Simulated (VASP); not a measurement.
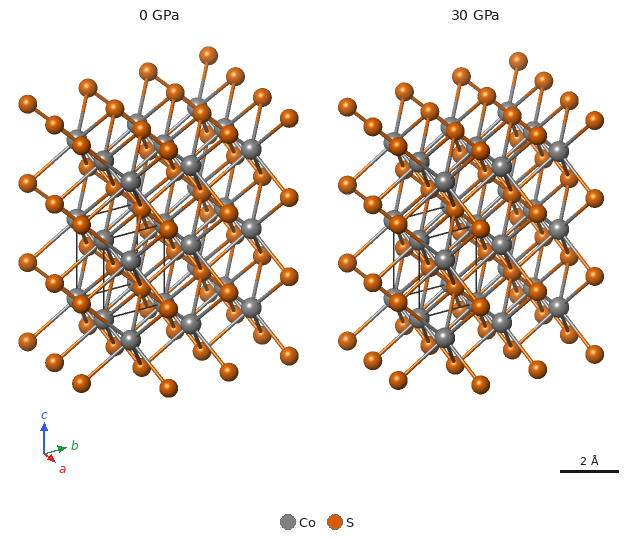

Crystalline CoS (a generated structure, set up in P-6m2), relaxed (cell and atoms) at several target pressures. The picture shows the first and the last member. The picture is a ball-and-stick view of the cell of the calculation, repeated 2 × 2 × 2 with one cell outlined, seen slightly off an axis.

Computed with VASP 6.6.1: LDA, VASP PAW LDA potentials, recommended. (plane-wave cutoff 600 eV; k-point mesh 7 × 7 × 6; occupations fermi-dirac; smearing width 0.05 eV; collinear spin)

| pressure (GPa) | volume (Å³/atom) | a (Å) | c (Å) |
| --- | --- | --- | --- |
| 0 | 11.854 | 3.104 | 2.842 |
| 2 | ? | ? | ? |
| 5 | 11.533 | 3.067 | 2.831 |
| 10 | 11.263 | 3.037 | 2.820 |
| 20 | 10.793 | 2.981 | 2.805 |
| 30 | 10.430 | 2.935 | 2.796 |

Estimate the missing row from the others, and compare with the calculation.

Murnaghan's form V = V₀(1 + B′P/B₀)^(−1/B′), with V₀ = 11.854 Å³ from the row at zero pressure, fits the other rows with B₀ = 172 GPa and B′ = 4.61 (largest miss 0.007 Å³). At 2 GPa it gives 11.854 × (1 + 4.61 × 2/172)^(−1/4.61) = 11.720 Å³ per atom. The calculation gives 11.718 Å³/atom (a = 3.088 Å, c = 2.837 Å). The estimate is 0.002 Å³/atom too high. From the first member to the last: Co–S 2.287 → 2.197 Å.

The whole series:

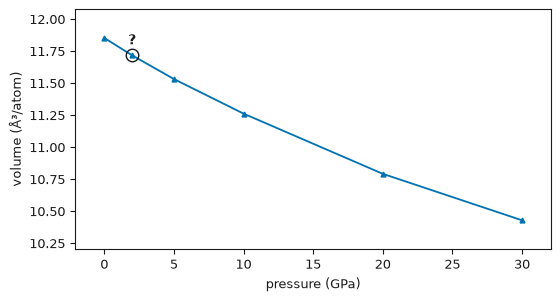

Run times: 6 timed runs behind this (LDA cell relaxation; inputs of 2 atoms) took 1.8 to 6.4 min of wall time each (median 4.2 min), on one MPI rank of AMD EPYC 9R45 (Zen 5). Launch command: `mpirun -np 1 vasp_std > vasp.out`. The hosts were shared with other jobs.
